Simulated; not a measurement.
System: Mo, space group Fm-3m (No. 225).

Structure:
```
Mo
1.0
     0.00000    2.01110    2.01110
     2.01110    0.00000    2.01110
     2.01110    2.01110    0.00000
Mo
1
Cartesian
  0.0000 0.0000 0.0000
```

Calculation: plane-wave DFT, scalar-relativistic PAW made under PBE with cores redone for the functional, no dispersion; the given relaxed cell is scaled uniformly, energy at zero smearing counts from the unscaled cell, pressure at the given Fermi-Dirac smearing is positive in compression. Level: RPBE, no spin polarisation.

wave cutoff 420 eV; smearing width 0.1 eV; k mesh 15×15×15.

V(given) is 16.27 Å³/atom.

Describe the result: the energy change per atom and pressure against V/V(given). The V/V(given) takes the values 0.88, 0.92, 0.96, 1.00, 1.04, 1.08, 1.12.

A third-order Birch–Murnaghan fit gives V0 = 16.27 Å³/atom, B0 = 230 GPa and B′ = 4.0. The energy change per atom is 208 meV at V/V(given) 0.88 and 138 meV at 1.12; the lowest computed point is at V/V(given) 1.00 (0 meV). The pressure falls from 38.07 GPa at V/V(given) 0.88 to −20.28 GPa at 1.12, and changes sign near 1.00.

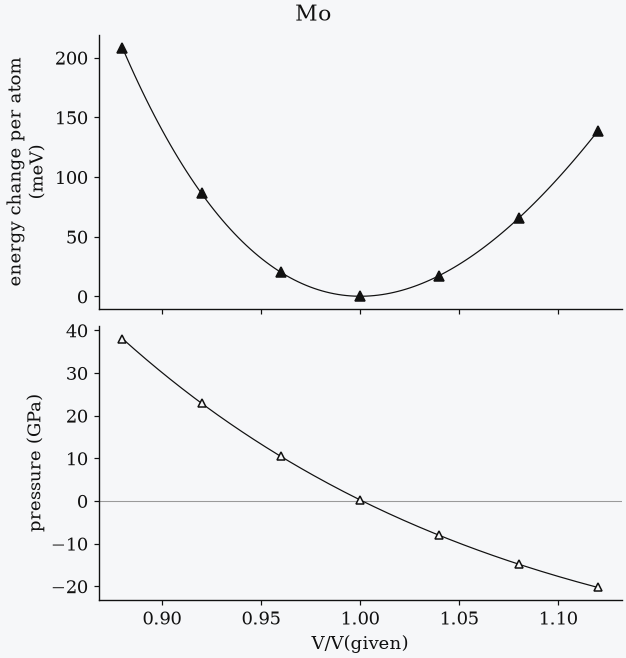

Run times: 7 timed runs behind this (RPBE equation of state) needed 0.88 to 1.4 s of wall time each (median 1 s), on 2 threads (processor not recorded). The program was a development build.
